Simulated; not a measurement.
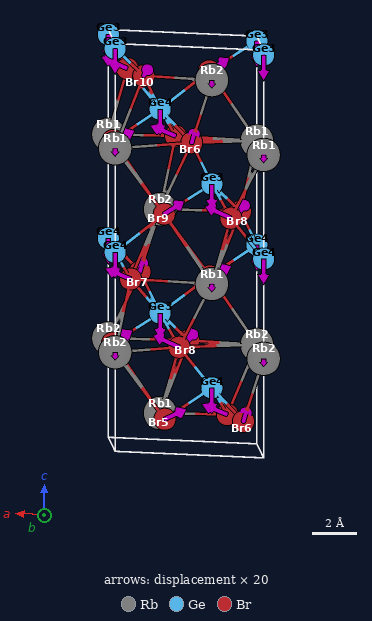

A relaxation of a crystal of RbGeBr3 (built on the NaNbO3-161 type type). The starting structure is drawn; purple arrows show the displacements (the part carried along by the change of the cell is left out), 20 times their true length.

A ball-and-stick model of the conventional cell (3 times the calculation's cell), seen from a free direction. Lengths and directions refer to the drawn axes.

All numbers below come from DFT, r2SCAN+rVV10, plane waves, PAW. (plane-wave cutoff 500 eV; k-point mesh 4 × 4 × 4; occupations fermi dirac; smearing width 0.03 eV; no spin polarisation; cell and atoms relaxed; force threshold 0.01 eV/Å; at most 120 steps)

### What did the optimiser do to the structure, and how much energy did it gain?

The largest moves relative to the cell, 0.071 Å, are those of Br5, Br6, Br7, Br8, Br9 and Br10. Br5 goes roughly along [−3 1 1]. By element the largest moves are Br 0.071 Å, Ge 0.062 Å, Rb 0.020 Å. The volume changes by +3.4 %, with a = b 7.725 → 7.814 Å (+1.1 %), c 18.848 → 19.049 Å (+1.1 %). Among the contacts that change: Ge3–Br5 2.880 → 3.012 Å, Rb1–Br5 4.205 → 4.297 Å, Rb1–Br10 3.896 → 3.954 Å, Ge3–Br10 2.622 → 2.567 Å. Bond angles that change, for instance: Rb2–Br10–Ge3 98.7° → 101.0°. The space group stays R3c (No. 161). After 5 accepted moves (7 points after the start) the energy has fallen by 2.8 meV per atom. Largest force component: 0.11 eV/Å at the start, 0.00086 eV/Å at the end. Pressure: 0.21 GPa at the start and 0.00 GPa at the end. The line search rejected the trial step at point 2 of the run, counted from 0. At 1 point the geometry stayed and the basis and grid were re-selected for the new cell (energy shift of 0.2 meV per atom at most each time). The run took 4 min on 4 threads of Intel(R) Xeon(R) Platinum 8259CL CPU @ 2.50GHz (Skylake/Cascade Lake), with other jobs on the host, peak memory 1.9 GiB.
